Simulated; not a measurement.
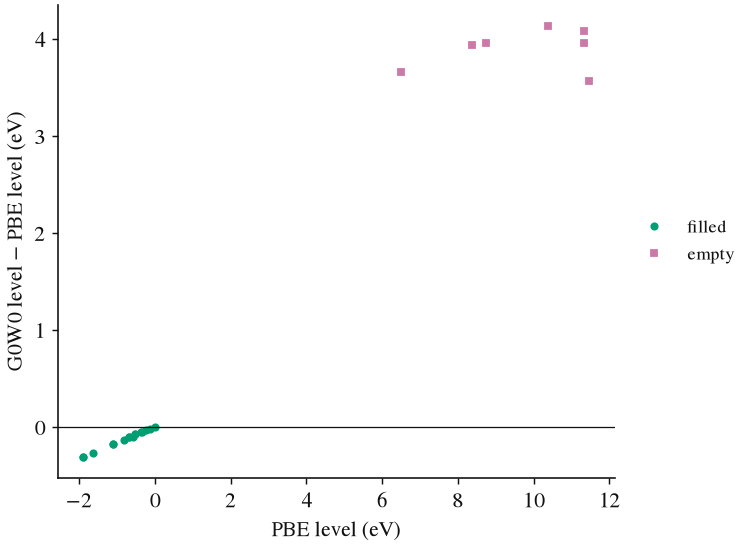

Change of each level from PBE to G0W0 against its PBE energy, both sets counted from their own valence top.

System: fluorite-type MgF₂, space group Fm-3m (No. 225), 3 atoms in the primitive cell, relaxed with r2SCAN; cubic a = 4.923 Å. Starting point: PBE, built-in PAW set, no spin polarisation, no spin-orbit coupling, 4×4×4 k mesh, 420 eV cutoff, fixed occupations. Many-body step: G0W0 with empty bands 48, screening cutoff 80 eV and frequency treatment contour deformation.

> What does G0W0 do to the gap?

Over the k points that were corrected, the smallest gap goes from 6.49 eV in PBE (X to Γ) to 10.15 eV in G0W0 (X to Γ), a change of +3.66 eV (+56 %).

> Is the valence band stretched or squeezed?

Down to 1.9 eV under the top, the filled levels drop by about 0.17 eV more for each eV of depth, so the valence band is stretched by about 17 %.

> What are the quasiparticle weights at the band edges?

The quasiparticle weight (renormalisation factor) lies between 0.81 and 0.89 for the top filled and first empty levels.

| k point | PBE direct gap (eV) | G0W0 direct gap (eV) |
| --- | --- | --- |
| Γ | 7.17 | 10.93 |
| X | 11.47 | 15.03 |
| W | 12.45 | 16.21 |

The k mesh is coarse (spacing up to 0.55 Å⁻¹), so the values aren't converged. The usual form of MgF2 is rutile. Bands, cutoffs and mesh are finite, so these values aren't at the basis limit.

Cost: the run behind this (3 atoms in its input) needed 2.5 s of wall time on 2 threads of Arm Neoverse V1, with a peak memory of 0.26 GiB. Command: `dft run input.yaml --threads 2 --pin off --max-ram 3686MiB --backend cpu --events-out ev --progress --plain --runs-dir out`. The host was shared, so the time is rough. The program was a development build.
